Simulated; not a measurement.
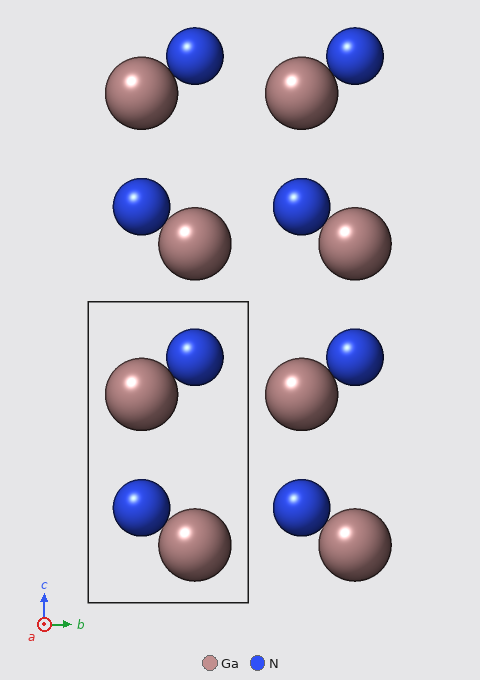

Projection along an edge of the hexagonal mesh, stacking direction c upwards. Every atom sits on one of the three columns of the mesh; call them A, B, C in the order in which they first turn up. The sequence starts with the first layer at or above the cell's origin.

System GaN; source of the atomic positions: the geometry relaxed with the program, DFT, PBEsol, plane waves, PAW; the starting structure was generated, so it need not be a known form of this composition.

### Read off the stacking sequence over one period.

Ga(A) – N(B) – Ga(B) – N(A) (four layers in 5.18 Å).

### How are the N layers alone stacked?

N layers alone: BA, the hexagonal close-packed type.

### Which positions between or in the N layers do the other atoms fill?

Ga: two tetrahedral sites, counted in one hexagonal cell.

### What short polytype symbol fits?

Polytype symbol 2H, the symbol of a tetrahedral polytype (number of double layers in the repeat and lattice).

Heights of the layers:

```json
{"layer": "1", "atoms (column)": "Ga(A)", "height (Å)": "1.00", "to next (Å)": "0.64"}
{"layer": "2", "atoms (column)": "N(B)", "height (Å)": "1.63", "to next (Å)": "1.95"}
{"layer": "3", "atoms (column)": "Ga(B)", "height (Å)": "3.59", "to next (Å)": "0.64"}
{"layer": "4", "atoms (column)": "N(A)", "height (Å)": "4.23", "to next (Å)": "1.95"}
```

The PBEsol relaxation behind this (16 atoms in its input) took 3.3 min on one NVIDIA H100 GPU, with 2 threads of AMD EPYC 7R13 (Zen 3). The host was shared, so the time is rough. The program was a development build.
